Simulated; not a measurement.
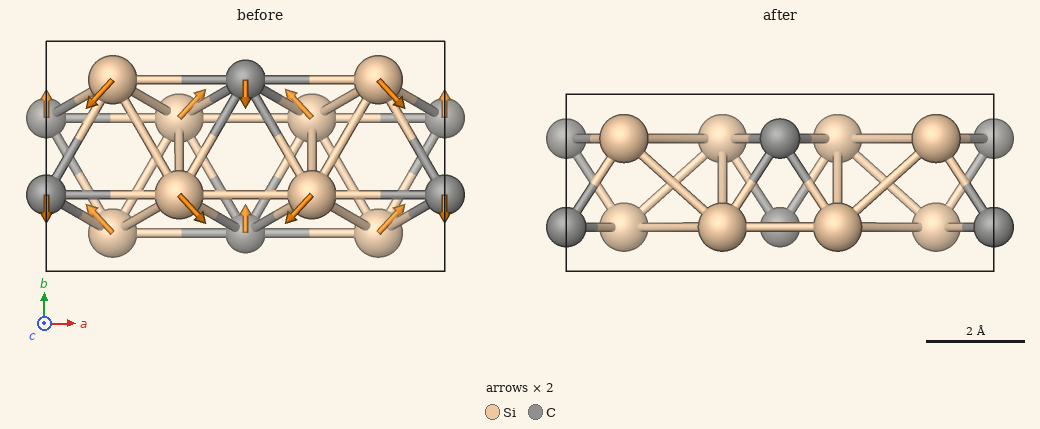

The structure of crystalline Si$_{2}$C (a generated structure, set up in Cmcm) (coarse preliminary run) before (left) and after (right) a relaxation, at one scale. The orange arrows give the displacements (the part carried along by the change of the cell is left out), 2 times their true length.

The picture is a ball-and-stick view of the conventional cell (2 times the calculation's cell), seen along the c axis. Lengths and directions refer to the drawn axes.

Level of theory: DFT PBE, scalar-relativistic, plane waves, PAW. Settings: plane-wave cutoff 420 eV; k-point mesh 6 × 6 × 4; occupations gaussian; smearing width 0.1 eV; no spin polarisation; cell and atoms relaxed; force threshold 0.04 eV/Å; at most 70 steps.

### Summarise the run.

Over 11 accepted moves (14 points after the start) the energy falls by 4.040 eV per cell of the calculation. The largest force component goes from 0.41 to 0.0057 eV/Å. Pressure: −16.42 GPa at the start and 0.00 GPa at the end. The line search rejected the trial step at point 9 of the run, counted from 0. The SCF was repeated twice at an unchanged geometry on a basis and grid sized afresh for the cell, which shifted the energy by 1.3 meV per cell of the calculation at most. The largest moves relative to the cell, 0.41 Å, are those of Si atoms. By element the largest moves are Si 0.41 Å, C 0.30 Å. Cell: a 8.190 → 8.785 Å (+7.3 %), b 4.728 → 3.642 Å (−23.0 %), c 4.463 → 4.012 Å (−10.1 %). Volume −25.7 %. Among the contacts that change: Si–Si 3.862 → 2.709 Å, C–Si 2.730 → 2.172 Å, C–Si 2.730 → 3.209 Å, C–Si 2.732 → 2.329 Å. Among the angles between lasting bonds that change: Si–Si–Si 120.0° → 83.9°, Si–Si–Si 120.0° → 138.0°, Si–Si–Si 109.5° → 95.5°. The space group (tolerance 0.01 Å) goes from Cmcm (No. 63) to Fmmm (No. 69). Cost: 60 s on 1 thread of Arm Neoverse V1 (shared host), peak memory 0.35 GiB.
